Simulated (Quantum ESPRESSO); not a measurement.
# TaN: 7 runs along one coordinate

System: TaN (4 atoms in the cell).
Method: Kohn-Sham DFT of a periodic cell, PBE, SSSP 1.3 efficiency PBE, no spin polarisation (Quantum ESPRESSO 7.5).

The 7 runs differ only in the geometry, by an even scaling of the cell at fixed fractional positions. The structure was built on a prototype by a generator; it need not be a known phase.

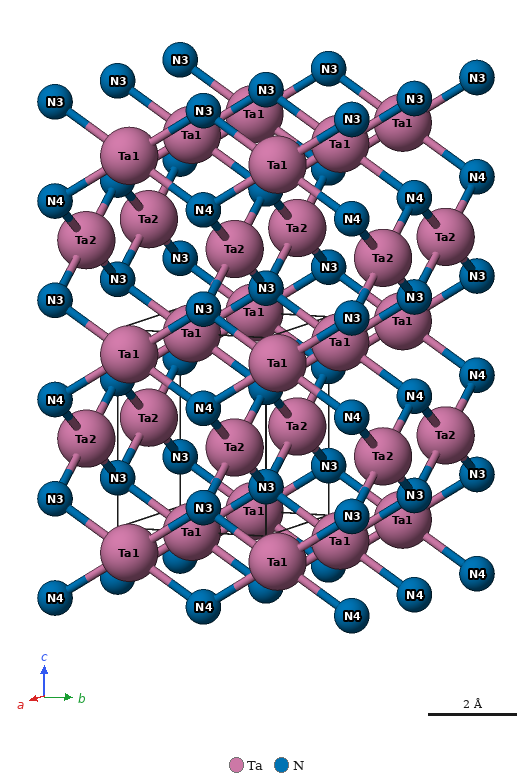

Figure 1. The structure of run 4 (ball-and-stick view of the cell of the calculation, repeated 2 × 2 × 2, seen slightly off an axis; bonded neighbours outside the cell are drawn too; atoms are numbered from 1 in the order of the input).

**The input of run 4**
```
&CONTROL
  calculation = 'scf'
  prefix = 'pwscf'
  outdir = './tmp'
  pseudo_dir = './pseudo'
  tprnfor = .true.
  tstress = .true.
  disk_io = 'low'
/
&SYSTEM
  ibrav = 0
  celldm(1) = 8
  nat = 4
  ntyp = 2
  ecutwfc = 60
  ecutrho = 480
  nbnd = 26
  occupations = 'smearing'
  smearing = 'fd'
  degauss = 0.00367493
/
&ELECTRONS
  conv_thr = 8d-10
  electron_maxstep = 120
  mixing_beta = 0.5
/
ATOMIC_SPECIES
Ta   180.9479 Ta_pbe_v1.uspp.F.UPF
N     14.0070 N.pbe-n-radius_5.UPF
CELL_PARAMETERS alat
  0.8652679113272   0.0000000000000   0.0000000000000
  0.0000000000000   0.8652679113272   0.0000000000000
  0.0000000000000   0.0000000000000   1.0772605769006
ATOMIC_POSITIONS crystal
Ta     0.0000000000    0.5000000000    0.0000000000
Ta     0.5000000000    0.0000000000    0.5000000000
N      0.0000000000    0.0000000000    0.2500000000
N      0.0000000000    0.0000000000    0.7500000000
K_POINTS automatic
7 7 6 0 0 0
```

**File pp_density.in of run 4**
```
&INPUTPP
  prefix = 'pwscf'
  outdir = './tmp'
  filplot = 'density.dat'
  plot_num = 0
/
&PLOT
  nfile = 1
  filepp(1) = 'density.dat'
  iflag = 3
  output_format = 6
  fileout = 'density.cube'
/
```

**File pp_potential.in of run 4**
```
&INPUTPP
  prefix = 'pwscf'
  outdir = './tmp'
  filplot = 'potential.dat'
  plot_num = 11
/
&PLOT
  nfile = 1
  filepp(1) = 'potential.dat'
  iflag = 3
  output_format = 6
  fileout = 'potential.cube'
/
```

Command:
```bash
OMP_NUM_THREADS=1 pw.x -in pw.in > pw.out
OMP_NUM_THREADS=1 pp.x -in pp_density.in > pp_density.out
OMP_NUM_THREADS=1 pp.x -in pp_potential.in > pp_potential.out
```

Lattice vectors (Å) and fractional positions of run 4:
```
   3.663040    0.000000    0.000000
   0.000000    3.663040    0.000000
   0.000000    0.000000    4.560494
Ta  0.000000  0.500000  0.000000
Ta  0.500000  0.000000  0.500000
N   0.000000  0.000000  0.250000
N   0.000000  0.000000  0.750000
```

Run 5 has the same physical settings and fractional positions; its lattice vectors (Å) are:
```
   3.687300    0.000000    0.000000
   0.000000    3.687300    0.000000
   0.000000    0.000000    4.590697
```

**Results, with one run withheld**

```tsv
run	volume per atom (Å³)	free energy per atom, from the lowest run given (meV)	pressure (GPa)
1	14.380	0.00	−9.43
2	14.686	21.53	−13.38
3	14.992	50.18	−16.89
4	15.298	85.15	−20.01
5	15.604	?	?
6	15.910	171.30	−25.22
7	16.216	221.25	−27.38
```

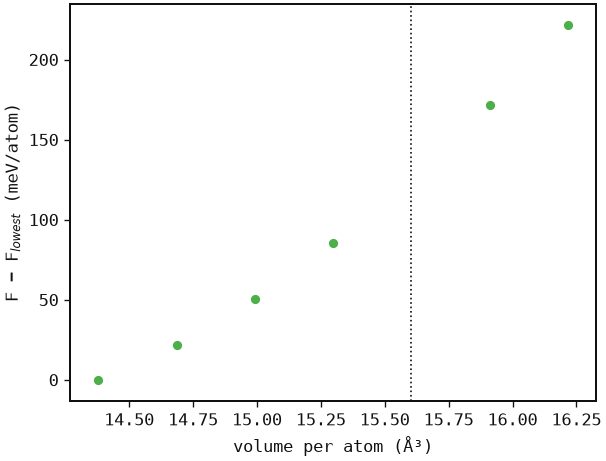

Figure 2. Free energy per atom of the runs given; the dotted line marks run 5.

Fit the runs given and predict run 5.

A cubic polynomial in V^(−2/3) (the Birch–Murnaghan form), fitted to the 6 runs given, misses them by at most 0.01 meV per atom. With x = V^(−2/3) − 0.16280 Å⁻², it reads F = 76.114 − 16736 x + 7.3447e+05 x² + 8.9929e+05 x³ (meV per atom). At run 5 it gives 125.74 meV per atom, and the run itself gives 125.74. The slope of the fit gives a pressure −dF/dV of −22.60 GPa there, and the run prints −22.77 GPa. The two needn't agree exactly: the fit is approximate, and the printed stress carries an error of its own. The fit has no minimum inside this range.

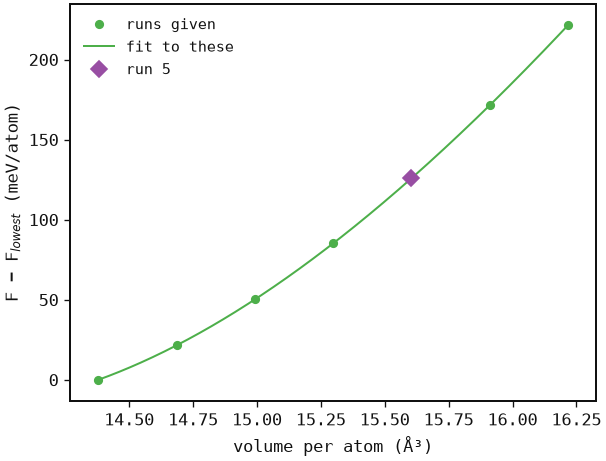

Figure 3. The fit and the withheld run.

**Some lines of the output (run 5)**
```
[...]
     total energy              =    -324.17066238 Ry
     total energy              =    -324.17507615 Ry
     total energy              =    -324.17407755 Ry
     total energy              =    -324.17479717 Ry
     total energy              =    -324.17483483 Ry
     total energy              =    -324.17482171 Ry
     total energy              =    -324.17482895 Ry
     total energy              =    -324.17482923 Ry
     total energy              =    -324.17482924 Ry
     the Fermi energy is    13.1041 ev
!    total energy              =    -324.17482923 Ry
     The total energy is F=E-TS. E is the sum of the following terms:
     Computing stress (Cartesian axis) and pressure
          total   stress  (Ry/bohr**3)                   (kbar)     P=     -227.72
```

Notes on the run: negative rho. Spin–orbit coupling is left out, which matters for Ta.

Timing: 7 timed runs behind this (PBE single point; inputs of 4 atoms) took 1.8 to 2.6 min of wall time each (median 2.3 min), on one thread of Intel Xeon Platinum 8259CL (Skylake/Cascade Lake). The hosts were shared, so the times are rough.
